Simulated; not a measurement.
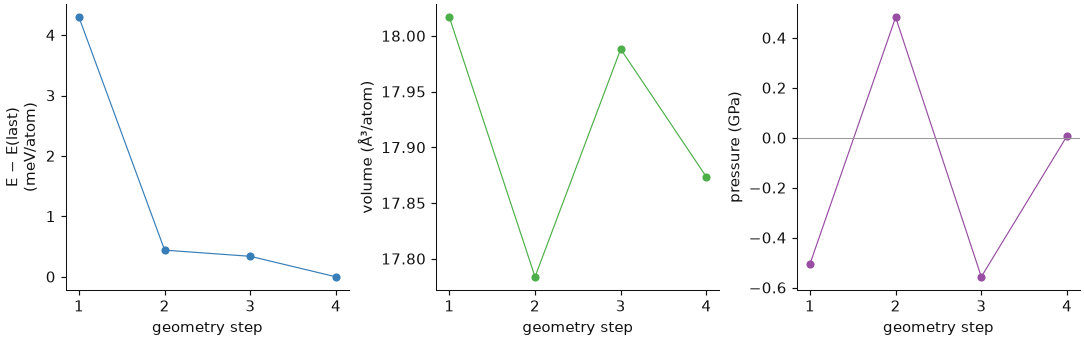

History of a geometry optimisation. Ag (P6_3/mmc, 2 atoms in the cell); DFT PBE, scalar-relativistic, plane waves, PAW; cutoff 420 eV, 21×21×12 k-mesh, Gaussian smearing of 0.1 eV. Atoms and cell relax. A closing SCF on a freshly chosen basis isn't drawn.

The optimisation met its thresholds at geometry 4, counting the start as the first. The energy fell by about 4.3 meV/atom from the first step to the last. All forces vanish by symmetry, so only the cell moves. The volume shrinks from 18.02 to 17.87 Å³ per atom (−0.8 %), overshooting to 17.78 at step 2, as the pressure goes from −0.51 GPa to about 0 GPa.

The PBE cell relaxation behind this (2 atoms in its input) took 58 s on one thread (processor not recorded). The program was a development build.
